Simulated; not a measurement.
CaPd5 (6 atoms in the cell), run with an electronic-structure code.

```
crystal:
  lattice:
    - [5.248633021092, 2.886734038681e-11, 0.0]
    - [-2.624316510571, 4.545449531393, 0.0]
    - [0.0, 0.0, 4.0619855554]
  atoms:
    - { symbol: Ca, position: [0.0, 0.0, 0.0] }
    - { symbol: Pd, position: [0.3333333333333, 0.6666666666667, 0.0] }
    - { symbol: Pd, position: [0.6666666666667, 0.3333333333333, 0.0] }
    - { symbol: Pd, position: [0.5, 0.0, 0.5] }
    - { symbol: Pd, position: [0.5, 0.5, 0.5] }
    - { symbol: Pd, position: [0.0, 0.5, 0.5] }
basis:
  ecutwfc: 420
  ecutrho_ratio: 4
kpoints:
  mp_grid: { grid: [6, 6, 8] }
hamiltonian:
  xc: pbesol
scf:
  occupations: { method: fermi_dirac, width: 2.0 }
  max_iter: 50
output:
  forces: true
  stress: true
```

Run as:
```bash
dft run input.yaml --threads 8 --pin off --max-ram 15360MiB --backend cpu --events-out ev --progress --plain --runs-dir out
```

**How does the iteration go?**

It converged, after 9 iterations. The residual falls at every step. The input holds a fault (a smearing of electronvolts). The SCF closed all the same, which doesn't make the results meaningful for the real system.

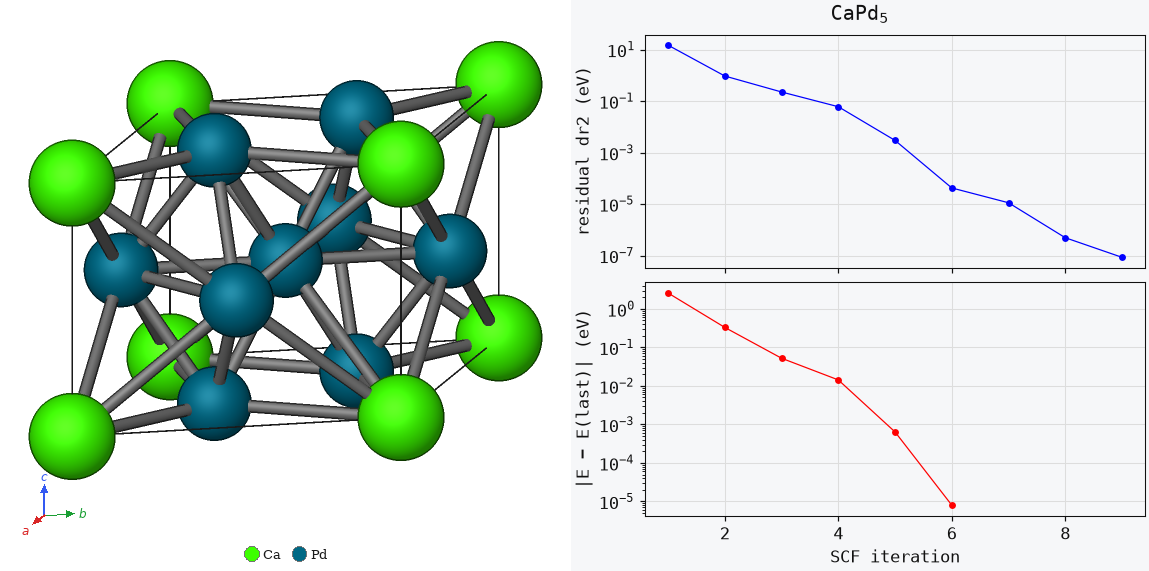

Beside the plot: the structure in its conventional cell.

SCF iterations of a calculation: density residual dr2, distance of the Harris–Foulkes energy from its last value. Energy differences below 3 × 10⁻⁶ eV aren't drawn. The starting density is a sum of atomic densities corrected by a trained network.

The run behind this (6 atoms in its input) took 5.2 s of wall time on 8 threads of AMD EPYC (Zen 3), with a peak memory of 0.83 GiB. The host was shared, and the program was a development build.
